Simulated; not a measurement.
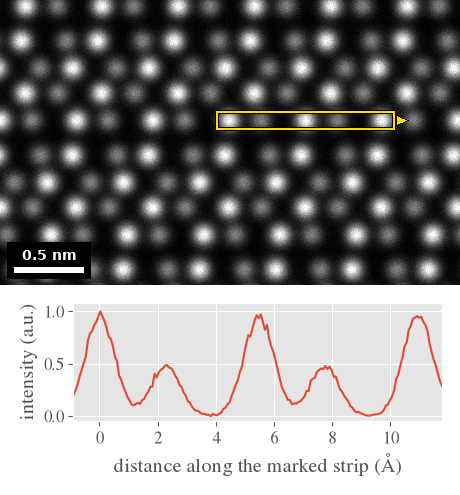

Z-contrast image of Ge (R-3m, No. 166) along [100]. The image is simulated as a sum over atoms of Z^1.7, blurred by a 1.20 Å probe (no channelling). The probe carries 15 % of its weight in a tail 2.5 times as wide. Shot noise was added. Structure: coordinates from a relaxation with DFT r2SCAN, scalar-relativistic, plane waves, PAW; the starting structure was generated, so it need not be a known form of this composition.

Space group R-3m:H (No. 166). a = 6.308 Å, b = 6.308 Å, c = 24.556 Å, α = 90.00°, β = 90.00°, γ = 120.00°
```csv
atom,site,symmetry,x,y,z
Ge,18h,.m,0.8050,0.1950,0.2173
Ge,18h,.m,0.1898,0.8102,0.0364
```

The curve is the intensity along the marked strip, in the direction of its arrowhead, with zero distance at the first column. Brightness is counted from the darkest point of the image.

Assign the peaks of the line profile.

Answer.
| position (Å) | atoms per repeat along the beam | height (% of the highest) |
| --- | --- | --- |
| 0.0 | 2 Ge | 100 |
| 2.3 | 1 Ge | 50 |
| 5.5 | 2 Ge | 100 |
| 7.7 | 1 Ge | 50 |
| 10.9 | 2 Ge | 100 |

Cost: the r2SCAN cell relaxation behind this (12 atoms in its input) took 2.4 min (wall time) on 4 threads (processor not recorded). The program was a development build.
